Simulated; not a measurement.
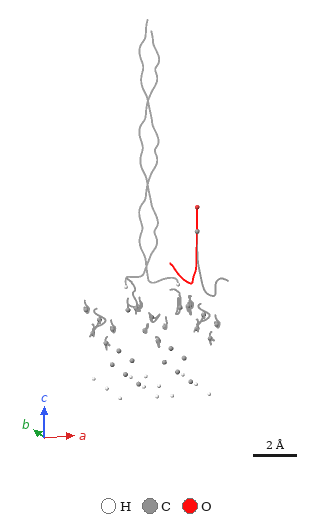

A Born-Oppenheimer molecular dynamics run of CO on C(100)-2x1, partly H-covered, underside capped with H (32 atoms in the cell), 105 fs long. Lines trace each atom's path, in the colour of its element; spheres stand at the starting positions. Fixed atoms have no trace. Seen slightly off an axis in the simulation cell, with the vacuum cut short.

The calculation used DFT PBE, scalar-relativistic, plane waves, PAW. Set-up: plane-wave cutoff 420 eV; k-point mesh 2 × 2 × 1; Fermi-Dirac smearing 0.05 eV; low-accuracy preset; 16 atoms held fixed; constant energy (NVE); time step 0.5 fs; at the start 2 atoms move with typed velocities and the others are at rest.

What do the traces tell about the motion?

In the second half of the run the atoms are, in the root-mean-square, this far from where they began (common drift taken out): H 10.40 Å, O 3.42 Å, C 0.95 Å. The run lasts only 105 fs, too short to tell vibration from diffusion. Bond changes: 4 C–C bonds form between 15.5 fs and 36 fs; one H–H bond forms at about 22 fs; 2 C–H bonds break between 24 fs and 25 fs; 5 C–C bonds break between 37 fs and 102 fs; one C–O bond forms at about 56 fs.

Limits of the set-up: the k-point mesh may be coarse for a cell with partly filled bands; the program's low-accuracy preset was used; the periodic images lie only 5.0 Å apart, so the values are limited by the cell's size.

The run took 22 min on 1 thread of Arm Neoverse V2 (shared host), peak memory 0.77 GiB.

PAW datasets: the set soft_1.
